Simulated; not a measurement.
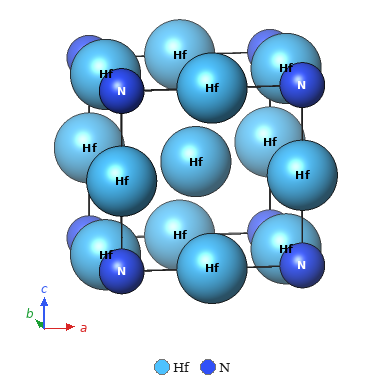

Drawn in the spheres-only manner and seen slightly off an axis. Lines trace the edges of the conventional unit cell. Cell: a = 4.51 Å, b = 4.51 Å, c = 4.51 Å, α = 90.00°, β = 90.00°, γ = 90.00°.

The structure comes from a random cell made by a generator, so it need not be a real form of the compound. Earlier steps of the study may have refined or changed the cell and positions. It went into a calculation with the program.

> What is this?

Its composition is Hf4N. The symmetry is that of Pm-3m (No. 221), on a primitive cubic lattice. The cell has 5 atoms, namely 4 Hf, 1 N.

Theory: DFT PBE, scalar-relativistic, plane waves, PAW. Numerical settings: a basis cut at 420 eV, k-points on an 8×8×8 grid, Gaussian smearing of 0.1 eV, no spin polarisation.

> What is the band gap, if any?

No gap: in this calculation bands cross the Fermi level.

> How charged are the atoms, by the Bader scheme?

Hf -0.08 to +0.70 e; N -2.00 e.

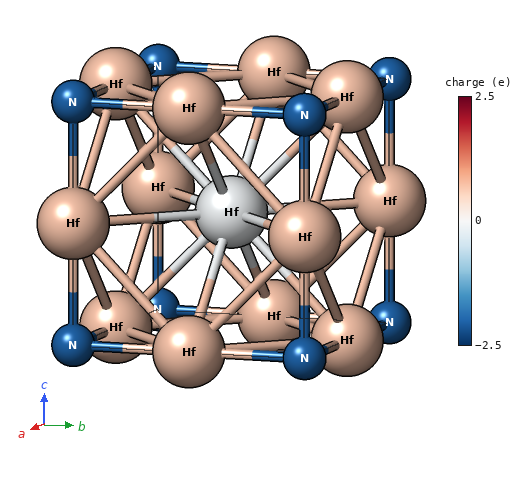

The atoms coloured by those charges. The run's cell of 5 atoms is drawn.

> Has the structure come to rest?

Yes. All forces vanish to within 0.01 eV/Å. The pressure is 0.0 GPa, close to zero.

The PBE single point behind this (5 atoms in its input) took 58 s of wall time on one thread of Intel Xeon Platinum 8488C (Sapphire Rapids), with a peak memory of 0.61 GiB. The command was `dft run input.yaml --threads 1 --pin off --max-ram 2560MiB --backend cpu --events-out ev --progress --plain --runs-dir out`. The host was shared, so the time is rough. The program was a development build.
